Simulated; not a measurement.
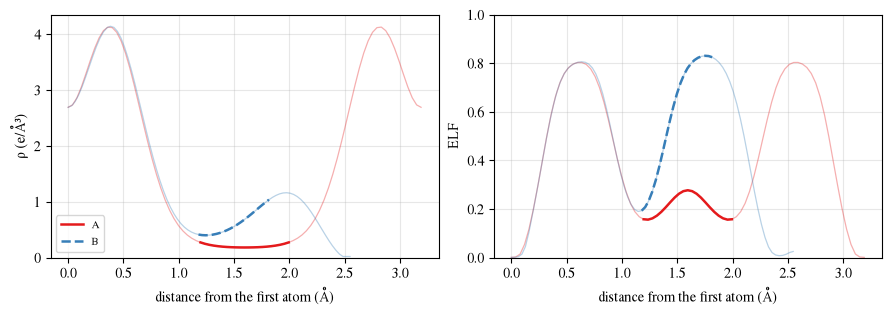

*Zr₂S. Valence pseudo-density and ELF along straight lines between neighbouring atoms. Thin, pale parts lie inside the atomic spheres.*

Space group P-3m1; a structure generated by program, which may or may not match a known phase; changed on purpose from its base cell (volume × 0.97, shape and atoms relaxed); computed pressure about 4 GPa in this cell.

These are results of DFT PBE, scalar-relativistic, plane waves, PAW, not measurements.

The density is the valence pseudo-density of a PAW calculation; it isn't the true density close to the nuclei.

Which curve belongs to which contact (Zr–S and Zr–Zr)? The first atom named is at distance zero.

Answer. Curve A: Zr–Zr (3.19 Å): ρ is about 0.18 e/Å³ halfway; the ELF is about 0.30 at the midpoint: no shared electron pair shows on this line. Curve B: Zr–S (2.55 Å): ρ is about 0.4 e/Å³ halfway; the ELF peaks at about 0.85 in the valence shell of S, 0.8 Å from its nucleus, and is about 0.25 at the midpoint (no localised pair shows between them).

A run of the PBE fixed-volume relaxation behind this (3 atoms in its input) took 87 s of wall time on one thread of Arm Neoverse V2, with a peak memory of 0.54 GiB. The host was shared with other jobs. The program was a development build.
